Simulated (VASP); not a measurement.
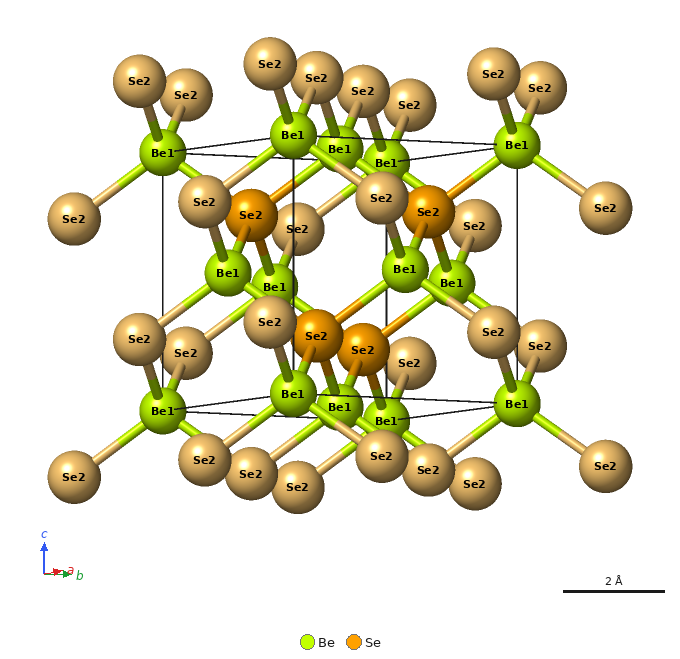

Fig. 1: The structure (ball-and-stick view of the cell 4 times as large as that of the calculation, set on its symmetry axes, seen at an oblique angle; neighbours outside the cell are drawn fainter; atoms are numbered from 1 in the order of the input). An atom can appear more than once, as a periodic image. Near neighbours in the periodic cell (some may lie outside the picture): Be has 4 Se at 2.24 Å; Se has 4 Be at 2.24 Å.

## Band-structure calculation of BeSe (part 1 of 2)

System: BeSe (F-43m, 2 atoms in the cell).
Method: DFT, PBE, plane waves, PAW (VASP 6.6.1).

The structure was built on a prototype by a generator. The geometry comes from this level: r2SCAN (a point of a series of strains).

OSZICAR
```
N       E                     dE             d eps       ncg     rms          rms(c)
DAV:   1     0.205828301491E+02    0.20583E+02   -0.35668E+03   638   0.604E+02
DAV:   2    -0.779501925183E+01   -0.28378E+02   -0.27029E+02   859   0.108E+02
DAV:   3    -0.896802478950E+01   -0.11730E+01   -0.11713E+01   829   0.220E+01
DAV:   4    -0.897271458033E+01   -0.46898E-02   -0.46892E-02   766   0.157E+00
DAV:   5    -0.897272871516E+01   -0.14135E-04   -0.14135E-04   789   0.904E-02    0.334E+00
DAV:   6    -0.888844562247E+01    0.84283E-01   -0.46627E-02   747   0.112E+00    0.208E+00
DAV:   7    -0.885684946704E+01    0.31596E-01   -0.87522E-02   780   0.154E+00    0.244E-01
DAV:   8    -0.885793736661E+01   -0.10879E-02   -0.24569E-03   713   0.286E-01    0.564E-02
DAV:   9    -0.885811692366E+01   -0.17956E-03   -0.19643E-04   815   0.905E-02    0.289E-02
DAV:  10    -0.885812666767E+01   -0.97440E-05   -0.15004E-05   734   0.203E-02    0.561E-03
DAV:  11    -0.885813126199E+01   -0.45943E-05   -0.66857E-06   745   0.146E-02    0.245E-03
DAV:  12    -0.885813132482E+01   -0.62825E-07   -0.24203E-07   773   0.304E-03
   1 F= -.88581313E+01 E0= -.88581313E+01  d E =-.134782E-10
       N       E                     dE             ncg
DAV:   1     0.395772812517E+03   -0.19857E+04      154
DAV:   2     0.188590842966E+03   -0.20718E+03      203
DAV:   3     0.179637552076E+03   -0.89533E+01      204
DAV:   4     0.179598150716E+03   -0.39401E-01      186
DAV:   5     0.179598000807E+03   -0.14991E-03      206
DAV:   6     0.179598000049E+03   -0.75761E-06      191
DAV:   7     0.179598000043E+03   -0.63297E-08      206
```

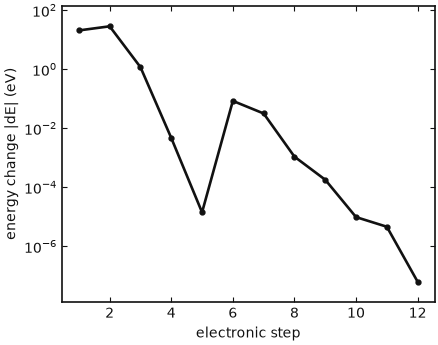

Fig. 2: Convergence of the self-consistent field: energy change |dE| against the electronic step. It takes 12 electronic steps. The density is held fixed in the first few steps, and dE rises again when its update begins.

Parts of OUTCAR
```
k-points           NKPTS =     29   k-points in BZ     NKDIM =     29   number of bands    NBANDS=     11

   NELECT =       8.0000    total number of electrons

   dimension x,y,z NGX =    28 NGY =   28 NGZ =   28
   dimension x,y,z NGXF=    56 NGYF=   56 NGZF=   56

  energy-cutoff  :      520.00
  volume of cell :       34.39
      direct lattice vectors                 reciprocal lattice vectors
     0.000000000  2.581035374  2.581035374    -0.193720708  0.193720708  0.193720708
     2.581035374  0.000000000  2.581035374     0.193720708 -0.193720708  0.193720708
     2.581035374  2.581035374  0.000000000     0.193720708  0.193720708 -0.193720708

 k-points in reciprocal lattice and weights: KPOINTS created by Atomic Simulation Env
   0.00000000  0.00000000  0.00000000       0.002
   0.12500000  0.00000000  0.00000000       0.016
   0.25000000  0.00000000  0.00000000       0.016
   0.37500000  0.00000000  0.00000000       0.016
   0.50000000  0.00000000  0.00000000       0.008
   0.12500000  0.12500000  0.00000000       0.012
   0.25000000  0.12500000  0.00000000       0.047
   0.37500000  0.12500000  0.00000000       0.047
   0.50000000  0.12500000  0.00000000       0.047
  -0.37500000  0.12500000  0.00000000       0.047
  -0.25000000  0.12500000  0.00000000       0.047
  -0.12500000  0.12500000  0.00000000       0.023
   0.25000000  0.25000000  0.00000000       0.012
   0.37500000  0.25000000  0.00000000       0.047
   0.50000000  0.25000000  0.00000000       0.047
  -0.37500000  0.25000000  0.00000000       0.047
  -0.25000000  0.25000000  0.00000000       0.023
   0.37500000  0.37500000  0.00000000       0.012
   0.50000000  0.37500000  0.00000000       0.047
  -0.37500000  0.37500000  0.00000000       0.023
   0.50000000  0.50000000  0.00000000       0.006
   0.37500000  0.25000000  0.12500000       0.047
   0.50000000  0.25000000  0.12500000       0.094
  -0.37500000  0.25000000  0.12500000       0.047
   0.50000000  0.37500000  0.12500000       0.047
  -0.37500000  0.37500000  0.12500000       0.094
  -0.25000000  0.37500000  0.12500000       0.047
  -0.37500000  0.50000000  0.12500000       0.023
  -0.25000000  0.50000000  0.25000000       0.012

 E-fermi :   3.6540

 k-point     1 :       0.0000    0.0000    0.0000
  band No.  band energies     occupation
      1     -10.4720      2.00000
      2       3.2600      2.00000
      3       3.2600      2.00000
      4       3.2600      2.00000
      5       7.5485      0.00000
      6       8.2707      0.00000
      7       8.2707      0.00000
      8       8.2707      0.00000
      9      15.2309      0.00000
     10      15.7441      0.00000
     11      15.7441      0.00000

 k-point     2 :       0.1250    0.0000    0.0000
  band No.  band energies     occupation
      1     -10.3209      2.00000
      2       1.9599      2.00000
      3       3.0527      2.00000
      4       3.0527      2.00000
      5       7.7915      0.00000
      6       8.6149      0.00000
      7       8.6149      0.00000
      8       9.3530      0.00000
      9      14.8250      0.00000
     10      14.8250      0.00000
     11      15.4157      0.00000

 k-point     3 :       0.2500    0.0000    0.0000
  band No.  band energies     occupation
      1      -9.9106      2.00000
      2      -0.1074      2.00000
      3       2.6443      2.00000
      4       2.6443      2.00000
      5       7.7083      0.00000
      6       9.1565      0.00000
      7       9.1565      0.00000
      8      11.5273      0.00000
      9      14.5085      0.00000
     10      14.5085      0.00000
     11      15.2809      0.00000

 k-point     4 :       0.3750    0.0000    0.0000
  band No.  band energies     occupation
      1      -9.4061      2.00000
      2      -1.7386      2.00000
      3       2.3179      2.00000
      4       2.3179      2.00000
      5       7.5991      0.00000
      6       9.2730      0.00000
      7       9.2730      0.00000
      8      12.9855      0.00000
      9      15.5853      0.00000
     10      15.7546      0.00000
     11      15.7546      0.00000

 k-point     5 :       0.5000    0.0000    0.0000
  band No.  band energies     occupation
      1      -9.1538      2.00000
      2      -2.3806      2.00000
      3       2.1990      2.00000
      4       2.1990      2.00000
      5       7.5553      0.00000
      6       9.2261      0.00000
      7       9.2261      0.00000
      8      13.2393      0.00000
      9      16.7076      0.00000
     10      17.4883      0.00000
     11      17.4883      0.00000

 k-point     6 :       0.1250    0.1250    0.0000
  band No.  band energies     occupation
      1     -10.2706      2.00000
      2       2.1473      2.00000
      3       2.6591      2.00000
      4       2.6591      2.00000
      5       7.7370      0.00000
      6       8.9034      0.00000
      7       9.2164      0.00000
      8       9.2164      0.00000
      9      13.3968      0.00000
     10      15.9728      0.00000
     11      16.0673      0.00000

 k-point     7 :       0.2500    0.1250    0.0000
  band No.  band energies     occupation
      1      -9.9454      2.00000
      2       0.5042      2.00000
      3       2.1864      2.00000
      4       2.3556      2.00000
      5       7.8181      0.00000
      6       9.0946      0.00000
      7       9.9983      0.00000
      8      10.4646      0.00000
      9      13.3124      0.00000
     10      15.9050      0.00000
     11      16.4069      0.00000

 k-point     8 :       0.3750    0.1250    0.0000
  band No.  band energies     occupation
      1      -9.4615      2.00000
      2      -1.1886      2.00000
      3       1.8814      2.00000
      4       1.9005      2.00000
      5       7.9651      0.00000
      6       9.3000      0.00000
      7      10.1995      0.00000
      8      11.3349      0.00000
      9      15.0734      0.00000
     10      16.2245      0.00000
     11      16.7241      0.00000

 k-point     9 :       0.5000    0.1250    0.0000
  band No.  band energies     occupation
      1      -9.0990      2.00000
      2      -2.1455      2.00000
      3       1.4703      2.00000
      4       1.8945      2.00000
      5       8.0265      0.00000
      6       9.2667      0.00000
      7       9.9466      0.00000
      8      12.9385      0.00000
      9      15.3435      0.00000
     10      17.5038      0.00000
     11      17.5926      0.00000

 k-point    10 :      -0.3750    0.1250    0.0000
  band No.  band energies     occupation
      1      -9.1846      2.00000
      2      -1.9356      2.00000
      3       1.3012      2.00000
      4       2.1607      2.00000
      5       8.1826      0.00000
      6       9.3712      0.00000
      7       9.6807      0.00000
      8      13.0798      0.00000
      9      15.1907      0.00000
     10      15.4974      0.00000
     11      17.8159      0.00000

 k-point    11 :      -0.2500    0.1250    0.0000
  band No.  band energies     occupation
      1      -9.6307      2.00000
      2      -0.6843      2.00000
      3       1.4628      2.00000
      4       2.6079      2.00000
      5       8.3413      0.00000
      6       9.3399      0.00000
      7       9.5722      0.00000
      8      11.5468      0.00000
      9      13.6423      0.00000
     10      15.6409      0.00000
     11      16.9320      0.00000

 k-point    12 :      -0.1250    0.1250    0.0000
  band No.  band energies     occupation
      1     -10.0823      2.00000
      2       0.9402      2.00000
      3       2.0843      2.00000
      4       3.0178      2.00000
      5       8.2430      0.00000
      6       8.7704      0.00000
      7       9.1247      0.00000
      8      10.4379      0.00000
      9      13.6416      0.00000
     10      14.7394      0.00000
     11      16.4102      0.00000

 k-point    13 :       0.2500    0.2500    0.0000
  band No.  band energies     occupation
      1      -9.7227      2.00000
      2       0.3436      2.00000
      3       1.6433      2.00000
      4       1.6433      2.00000
      5       7.0342      0.00000
      6       9.0264      0.00000
      7      11.2284      0.00000
      8      11.2284      0.00000
      9      13.3067      0.00000
     10      17.0268      0.00000
     11      17.4707      0.00000

 k-point    14 :       0.3750    0.2500    0.0000
  band No.  band energies     occupation
      1      -9.3225      2.00000
      2      -0.7484      2.00000
      3       1.0693      2.00000
      4       1.3109      2.00000
      5       7.0862      0.00000
      6       8.9334      0.00000
      7      11.5075      0.00000
      8      11.9101      0.00000
      9      15.3036      0.00000
     10      17.6090      0.00000
     11      17.7682      0.00000
```

The PBE single point behind this (2 atoms in its input) needed 11 s (wall time) on one MPI rank of Intel Xeon Platinum 8488C. Command: `mpirun -np 1 vasp_std`. The host was shared, so the time is rough.
